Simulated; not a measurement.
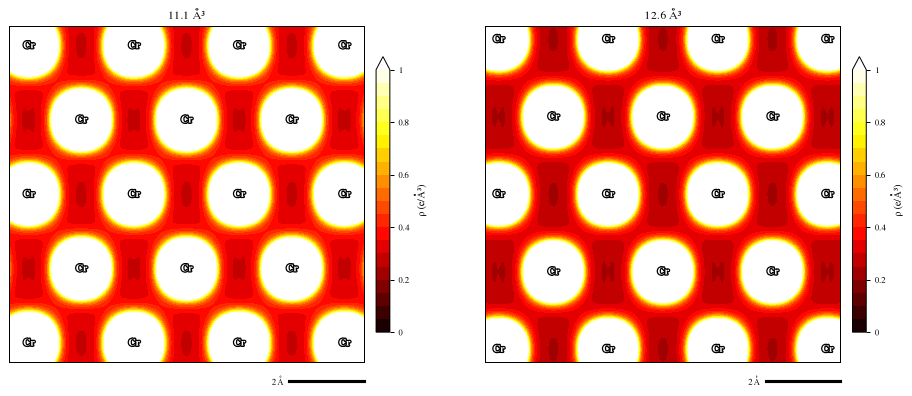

Cr. The valence electron density of cells scaled evenly to different volumes (given per atom above each panel), on the (110) plane of each (indices in the axes of the cell below), at one length scale and on one colour scale.

A generated structure, not necessarily the stable one; spin-polarised.

The calculation used an electronic-structure code, DFT, revPBE, plane waves (420 eV) with PAW, scalar-relativistic.

Core electrons are frozen (PAW), and the valence fields are smoothed inside the atomic spheres.

The largest cell:

```xyz
2
Lattice="2.9303 0.0000 0.0000 0.0000 2.9303 0.0000 0.0000 0.0000 2.9319" Properties=species:S:1:pos:R:3 pbc="T T T"
Cr    0.0000    0.0000    0.0000
Cr    1.4651    1.4651    1.4660
```

| volume (Å³/atom) | Cr–Cr contact in the plane (Å) | ρ at its midpoint (e/Å³) | largest moment (μB) | 
| --- | --- | --- | --- |
| 11.14 | 2.437 | 0.394 | 0.74 | 
| 12.10 | 2.505 | ? | ? | 
| 12.59 | 2.538 | 0.331 | 1.56 | 

Estimate the missing row, and compare with the calculation.

Over the known rows ln ρ falls by 1.73 per Å of Cr–Cr distance (the line through the two), which gives 0.350 e/Å³ at 2.505 Å; the calculation gives 0.351 e/Å³. For the largest moment, a straight line in volume between the neighbouring rows gives 1.28 μB; the calculation gives 1.30.

Time and hardware: 3 timed runs behind this (inputs of 2 atoms) took 6.5 to 16 s of wall time each, on 2 threads of Arm Neoverse V2. The hosts were shared, so the times are rough. The program was a development build.
